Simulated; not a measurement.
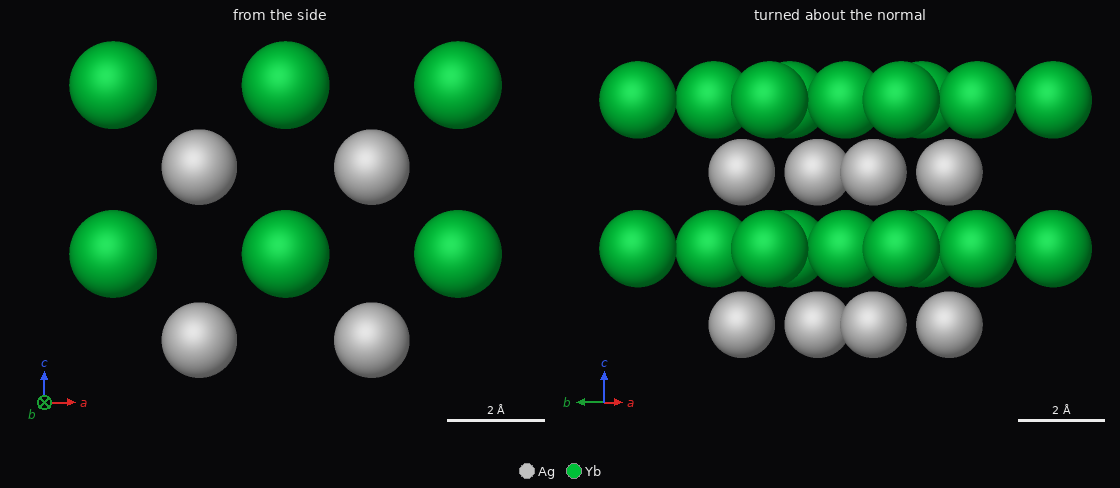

A spheres-only picture of a periodic slab, seen from the side and turned about the normal. The surface normal points up in side views; the vacuum is left out. 2×2 cells are drawn in the plane, with atoms at the edges repeated.

The cell holds 2 Yb, 2 Ag. The slab was cut from bulk YbAg (Pm-3m).

Question: Which elements lie outermost on each side?

Answer: The top face ends in Yb, the bottom face in Ag. The faces differ, so the slab can carry a dipole.

Question: How thick is it?

Answer: About 5 Å from the lowest to the highest atom.

Question: What is the order of the atomic planes, starting from the top?

Answer: Four planes: Yb / Ag / Yb / Ag.

Question: Which crystal face is exposed?

Answer: (1 0 0).

The numbers come from an electronic-structure code, DFT PBEsol, scalar-relativistic, plane waves, PAW, using E_cut = 420 eV, k-point mesh 8×8×1, Gaussian smearing of 0.1 eV, no spin polarisation (a spin-restricted run, not always the ground state).

Question: What is the work function on either side?

Answer: 2.93 eV at the top and 4.11 eV at the bottom.

The structure comes from a structure type filled with these elements by a generator (whether the compound takes this form wasn't checked); a slab was cut from it. The atoms were relaxed in a fixed cell with DFT PBEsol, scalar-relativistic, plane waves, PAW, but for two held in place.

Run time: the PBEsol relaxation behind this (4 atoms in its input) took 25 s of wall time on 4 threads of Arm Neoverse V1, with a peak memory of 0.7 GiB. The command was `dft run input.yaml --threads 4 --pin off --max-ram 10240MiB --backend cpu --events-out ev --progress --plain --runs-dir out`. The host was shared, so the time is rough. The program was a development build.
